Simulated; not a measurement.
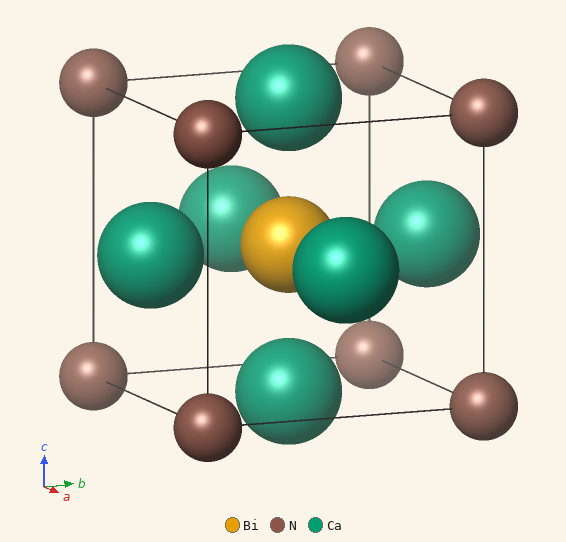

The figure gives a spheres-only picture of the atoms, viewed slightly off an axis. The wireframe shows the simulation cell.

The calculation used DFT, PAW plane waves, PBE, with a basis cut at 420 eV, Brillouin-zone sampling on a 5×5×5 mesh, Fermi-Dirac smearing of 0.031 eV, no spin polarisation. The pressure of the cell is 36 GPa.

What charge does Bader's analysis assign to each element?

Answer. Ca +1.15 e; Bi -1.70 e; N -1.76 e.

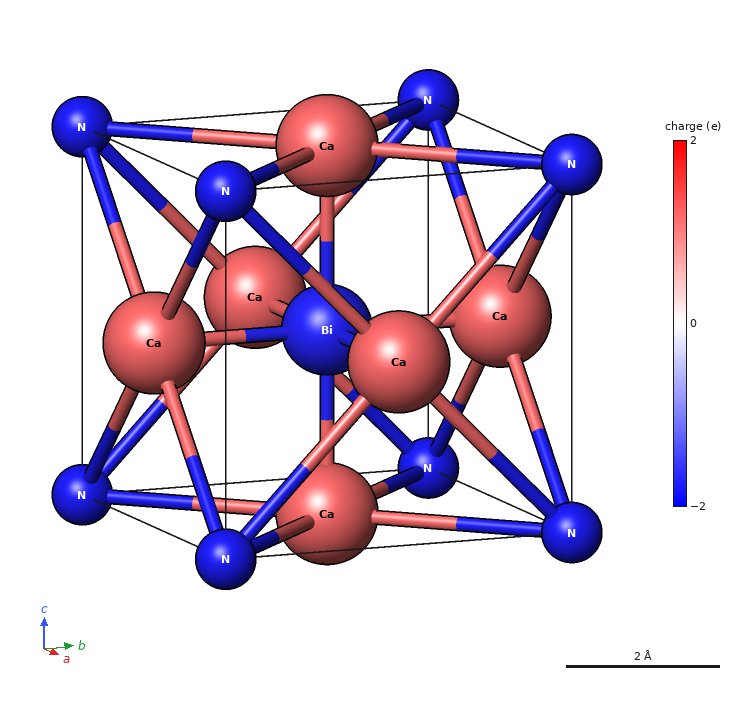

The atoms coloured by those charges.

The structure was taken from a generated cell, made by putting these elements into a known structure type (the compound may or may not exist in this form). The atoms were relaxed in a fixed cell with the program, DFT, PAW plane waves, PBE.

At this level of theory the cell isn't at rest (compressed, at 36 GPa), so its distances can differ from those at equilibrium, the more so the softer the solid.

The run behind this (5 atoms in its input) took 19 s (wall time) on 2 threads of Arm Neoverse V1. Command: `dft run input.yaml --threads 2 --pin off --max-ram 3584MiB --backend cpu --events-out ev --progress --plain --runs-dir out`. The host was shared, so the time is rough. The program was a development build.
